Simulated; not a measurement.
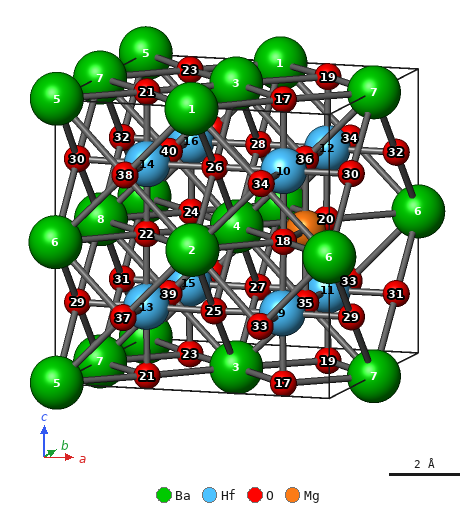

A defect cell of composition Ba₈Hf₈O₂₄Mg, before the relaxation. Style: ball-and-stick. Shown: the cell of the calculation (origin shifted), slightly off an axis.

The calculation used an electronic-structure code, DFT, PBEsol, PAW, plane waves.

Input file:
```yaml
crystal:
  lattice:
    - [8.315187, 0.000000, 0.000000]
    - [0.000000, 8.315187, 0.000000]
    - [0.000000, 0.000000, 8.315187]
  atoms:
    - { symbol: Ba, position: [0.996512, 0.998570, 0.995688] }
    - { symbol: Ba, position: [0.998499, 0.003039, 0.498294] }
    - { symbol: Ba, position: [0.997905, 0.497011, 0.005207] }
    - { symbol: Ba, position: [0.997789, 0.503143, 0.501009], spin: 0.286 }
    - { symbol: Ba, position: [0.503580, 0.002051, 0.004905] }
    - { symbol: Ba, position: [0.498809, 0.001659, 0.499601] }
    - { symbol: Ba, position: [0.500530, 0.498260, 0.999957] }
    - { symbol: Ba, position: [0.503939, 0.496975, 0.501146], spin: 0.286 }
    - { symbol: Hf, position: [0.246187, 0.250913, 0.249085] }
    - { symbol: Hf, position: [0.251033, 0.251681, 0.750208] }
    - { symbol: Hf, position: [0.250369, 0.746403, 0.251095] }
    - { symbol: Hf, position: [0.249233, 0.748005, 0.749036] }
    - { symbol: Hf, position: [0.750523, 0.249956, 0.246314] }
    - { symbol: Hf, position: [0.754293, 0.245356, 0.749687] }
    - { symbol: Hf, position: [0.743691, 0.746095, 0.247937] }
    - { symbol: Hf, position: [0.750359, 0.750222, 0.748115] }
    - { symbol: O, position: [0.251472, 0.246978, 0.002036] }
    - { symbol: O, position: [0.250214, 0.252525, 0.501062], spin: 0.286 }
    - { symbol: O, position: [0.251025, 0.748378, 0.002134] }
    - { symbol: O, position: [0.246515, 0.746239, 0.499674], spin: 0.286 }
    - { symbol: O, position: [0.751716, 0.251544, 0.002643] }
    - { symbol: O, position: [0.751191, 0.249262, 0.502984] }
    - { symbol: O, position: [0.746139, 0.752861, 0.998841] }
    - { symbol: O, position: [0.752009, 0.751338, 0.500219] }
    - { symbol: O, position: [0.996601, 0.252179, 0.243407] }
    - { symbol: O, position: [0.000495, 0.250040, 0.751117] }
    - { symbol: O, position: [0.996460, 0.748150, 0.247242] }
    - { symbol: O, position: [0.998495, 0.748730, 0.750423] }
    - { symbol: O, position: [0.499451, 0.248641, 0.249127] }
    - { symbol: O, position: [0.499000, 0.247948, 0.753898] }
    - { symbol: O, position: [0.499021, 0.753251, 0.250006] }
    - { symbol: O, position: [0.499563, 0.751357, 0.748259] }
    - { symbol: O, position: [0.246767, 0.000072, 0.242480] }
    - { symbol: O, position: [0.250852, 0.999648, 0.745329] }
    - { symbol: O, position: [0.250228, 0.501431, 0.245385], spin: 0.286 }
    - { symbol: O, position: [0.248238, 0.504160, 0.750630], spin: 0.286 }
    - { symbol: O, position: [0.746555, 0.999857, 0.247185] }
    - { symbol: O, position: [0.752479, 0.001911, 0.749072] }
    - { symbol: O, position: [0.751329, 0.499789, 0.251485] }
    - { symbol: O, position: [0.752740, 0.499480, 0.752586] }
    - { symbol: Mg, position: [0.249130, 0.503639, 0.500415], spin: 0.286 }
  symmetry: { detect: false }
kpoints:
  mp_grid: { grid: [1, 1, 1], shift: [0.25, 0.25, 0.25] }
hamiltonian:
  xc: pbesol
magnetization:
  spin_polarized: true
scf:
  occupations: { method: fermi_dirac, width: 0.01 }
relax:
  f_tol: 0.03
  max_steps: 80
  escape_saddle: false
  adjacent_minimum: "off"
output:
  forces: true
  eigenvalues: true
  populations: true
```

Run as
```bash
dft run in.yaml --threads 8 --pin off --max-ram 118750MiB --runs-dir r --events-out ev --progress --plain --backend cuda --devices 0,
```

> Predict the outcome.

The atom that moves furthest is Ba4 (0.49 Å along −a). By element the largest moves are Ba 0.49 Å, O 0.21 Å, Hf 0.10 Å, Mg 0.03 Å. The cell stays as it was. Among the contacts that change: Ba4–Ba8 4.107 → 3.153 Å, Ba4–Mg41 2.090 → 2.581 Å, Ba8–Mg41 2.120 → 2.581 Å, Ba4–O18 2.958 → 3.377 Å. Bond angles that change, for instance: Ba4–O25–Hf9 89.1° → 105.5°, Ba4–O24–Ba8 89.0° → 73.3°, Ba8–O32–Hf12 90.3° → 105.7°. The energy falls by 5.617 eV per cell of the calculation in 9 geometry steps. The largest force component goes from 11 to 0.019 eV/Å. The program noted that the starting moments weren't kept. Cost: 14 s on 1 × NVIDIA GB300 Max-Q with 8 threads of Arm Neoverse-V2, peak memory 2 GiB.

History of the run:

```csv
step,"E − E(0), meV/atom","largest force component, eV/Å"
0,0.00,11.4002
1,-88.43,5.5630
2,-129.77,1.5408
3,-132.50,0.4190
4,-134.54,0.2726
5,-136.30,0.2950
6,-136.83,0.1141
7,-136.87,0.1034
8,-136.98,0.0408
9,-136.99,0.0189
```

After the run, drawn alike:

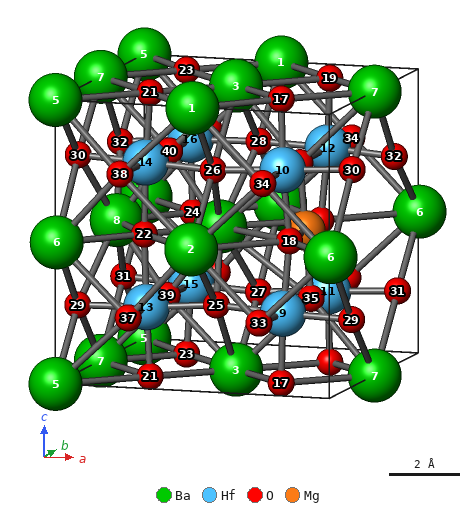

Limits of the set-up: the periodic images lie only 8.3 Å apart, so the values are limited by the cell's size.
